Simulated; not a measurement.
## Electronic structure of FePt₅ in real space

```
Fe Pt
1.0
     2.76593    0.00000    0.00000
     0.00000    2.76593    0.00000
     0.00000    0.00000   11.84925
Fe Pt
1 5
Direct
  0.00000 0.00000 0.00000
  0.00000 0.00000 0.32870
  0.00000 0.00000 0.67130
  0.50000 0.50000 0.50000
  0.50000 0.50000 0.15260
  0.50000 0.50000 0.84740
```

Space group P4/mmm; a structure generated by program, which may or may not match a known phase; spin-polarised.

Method: DFT PBE, scalar-relativistic, plane waves, PAW.

The density is the valence pseudo-density of a PAW calculation; it isn't the true density close to the nuclei.

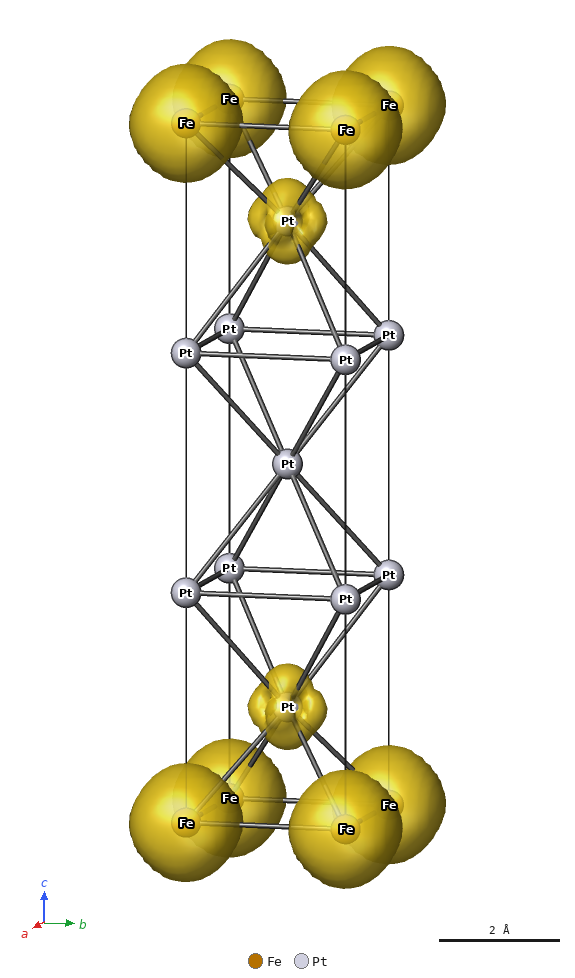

Figure 1. Isosurface of the spin density (up minus down) at +0.1 e/Å³ (yellow), seen slightly off an axis. Sticks mark near contacts.

Question: Which atoms carry the moments, and with what signs?

Answer: The largest spin moments sit on Fe: +3.0 μB in one cell of 6 atoms, with smaller moments on other sites: Pt (up to +0.29 μB): parallel main moments, as they must be, since the calculation's own cell holds one magnetic site. The cell of the calculation (6 atoms) carries 3.6 μB of net spin moment.

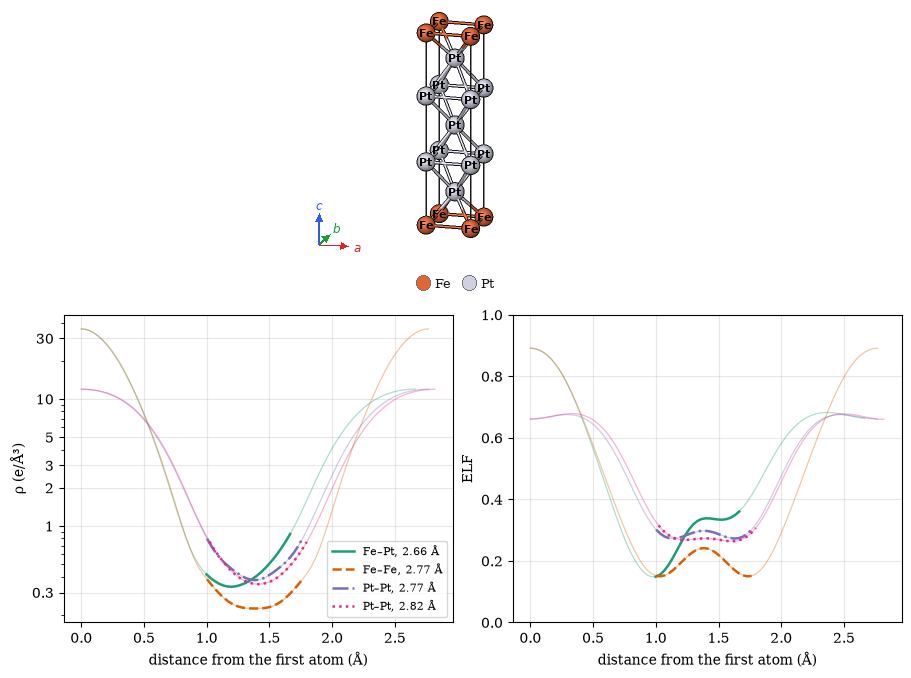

Figure 2. Valence pseudo-density and ELF along straight lines between neighbouring atoms. Thin, pale parts lie inside the atomic spheres. The structure is drawn too.

Question: Compare the contacts.

Answer: Fe–Pt (2.66 Å): ρ at the midpoint is about 0.37 e/Å³; the ELF is about 0.35 at the midpoint.
Fe–Fe (2.77 Å): ρ is about 0.22 e/Å³ halfway; the ELF is about 0.25 at the midpoint (no localised pair shows between them).
Pt–Pt (2.77 Å): the density is about 0.38 e/Å³ at the midpoint; the ELF is about 0.30 at the midpoint (no shared electron pair shows on this line).
Pt–Pt (2.82 Å): ρ at the midpoint is about 0.35 e/Å³; the ELF is about 0.25 at the midpoint; no localised pair shows between them.

Question: Metal or insulator at this level of theory?

Answer: It is metallic or semimetallic at this level of theory: no gap opens.

Question: Which way does charge flow, and how much by Bader's partition?

Answer: Electrons move from Fe towards Pt. Bader charges: Fe +0.73 and Pt −0.34 to +0.01 e.

A run of the calculation behind this (6 atoms in its input, 3 SCF iterations) took 86 s of wall time on 4 threads of Intel Xeon Platinum 8259CL (Skylake/Cascade Lake), with a peak memory of 1.1 GiB. Command: `dft run input.yaml --threads 4 --pin off --max-ram 8192MiB --backend cpu --events-out ev --progress --plain --runs-dir out`. The host was shared with other jobs. The program was a development build.
